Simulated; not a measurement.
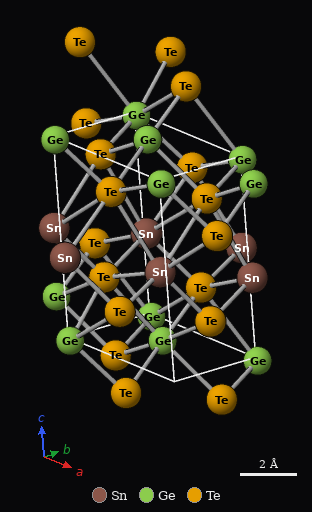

Solid SnGeTe₂ (a generated structure, set up in P1) (coarse preliminary run), before the relaxation. The picture is a ball-and-stick view of the cell of the calculation, seen slightly off an axis.

All numbers below come from DFT PBE, scalar-relativistic, plane waves, PAW.

Input
```yaml
crystal:
  lattice:
    - [2.1387772866, -3.794403641, 0.080374993]
    - [-6.5557712485, -3.8749090095, 0.0485177906]
    - [-0.0036768352, 2.6843117315, -7.1298974675]
  atoms:
    - { symbol: Sn, position: [0.2298900745, 0.7486189752, 0.4767452419] }
    - { symbol: Sn, position: [0.7609709386, 0.2266397517, 0.4640893616] }
    - { symbol: Ge, position: [1.0217666388, 0.9941474385, 0.9880609444] }
    - { symbol: Ge, position: [0.4805053427, 0.5387160126, 1.0237520073] }
    - { symbol: Te, position: [0.928637838, 0.6440009655, 0.8170114322] }
    - { symbol: Te, position: [0.4200580462, 0.1270908108, 0.8006350036] }
    - { symbol: Te, position: [0.6311247714, 0.86334873, 0.282614439] }
    - { symbol: Te, position: [0.0900433499, 0.3784363158, 0.2730855701] }
basis:
  ecutwfc: 420
kpoints:
  mp_grid: { grid: [4, 2, 4] }
hamiltonian:
  xc: pbe
scf:
  occupations: { method: gaussian, width: 0.1 }
  lower_state_search: "off"
output:
  forces: true
  stress: true
  eigenvalues: true
relax:
  adjacent_minimum: "off"
  f_tol: 0.025
  max_steps: 60
  cell: { stress_tol: 0.25 }
```

Command:
```bash
dft run input.yaml --threads 1 --pin off --max-ram 3072MiB --backend cpu --events-out ev --progress --plain --runs-dir out
```

**Predict the outcome.**

Over 5 accepted moves (7 points after the start) the energy falls by 139 meV per atom. The largest force component goes from 1.8 to 0.011 eV/Å. The pressure goes from 4.93 to 0.03 GPa. The line search rejected the trial step at point 4 of the run, counted from 0. At 1 point the geometry stayed and the basis and grid were re-selected for the new cell (energy shift of 0.3 meV per atom at most each time). Ge4 moves most relative to the cell: 0.33 Å along [1 −2 −2]. By element the largest moves are Ge 0.33 Å, Sn 0.30 Å, Te 0.21 Å. Cell: a 4.356 → 4.369 Å (+0.3 %), b 7.615 → 7.597 Å (−0.2 %), c 7.618 → 7.864 Å (+3.2 %), α 100.7° → 100.0°, β 108.9° → 106.1°, γ 88.8° → 90.0°. Volume +5.1 %. Among the contacts that change: Ge4–Te7 2.803 → 3.159 Å, Sn2–Te5 3.678 → 3.361 Å, Ge4–Te6 3.249 → 2.950 Å, Sn2–Te8 2.748 → 3.013 Å. Among the angles between lasting bonds that change: Te7–Sn2–Te8 106.1° → 92.1°, Sn1–Te8–Sn2 104.1° → 92.0°, Te6–Sn2–Te8 160.4° → 171.7°. The space group (tolerance 0.01 Å) goes from P1 (No. 1) to Cm (No. 8). Cost: 2.2 min on 1 thread of Intel(R) Xeon(R) 6975P-C (Granite Rapids), with other jobs on the host, peak memory 0.66 GiB.

History of the run:

```csv
step,"E − E(0), meV/atom","largest force component, eV/Å","pressure, GPa","volume, Å³/atom",note
0,0.00,1.7714,4.93,29.344,
1,-120.77,0.3726,0.25,30.824,
2,-136.32,0.0743,-0.03,30.966,
3,-138.05,0.1124,0.22,30.825,
4,-131.87,0.1206,0.53,29.948,rejected
5,-138.21,0.0842,-0.16,30.784,
6,-138.87,0.0105,0.03,30.828,
7,-139.13,0.0106,0.03,30.828,"same geometry, new basis"
```

The structure at the end:

```
Sn Ge Te
1.0
     2.18287   -3.78409   -0.00026
    -6.57865   -3.80001    0.05100
     0.04691    2.54750   -7.43955
Sn Ge Te
2 2 4
Direct
  0.24756 0.75223 0.49510
  0.74776 0.25219 0.49496
  0.99733 0.00551 0.99452
  0.49745 0.50547 0.99458
  0.90187 0.63044 0.80439
  0.40203 0.13050 0.80435
  0.63440 0.87231 0.26906
  0.13460 0.37236 0.26902
```

The end point in the same view:

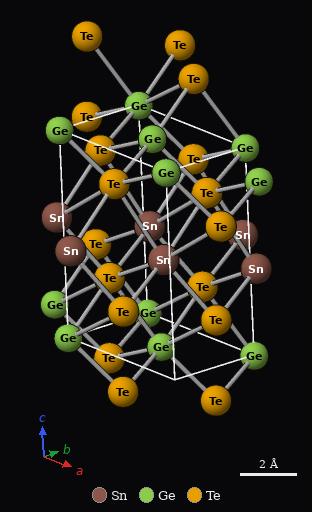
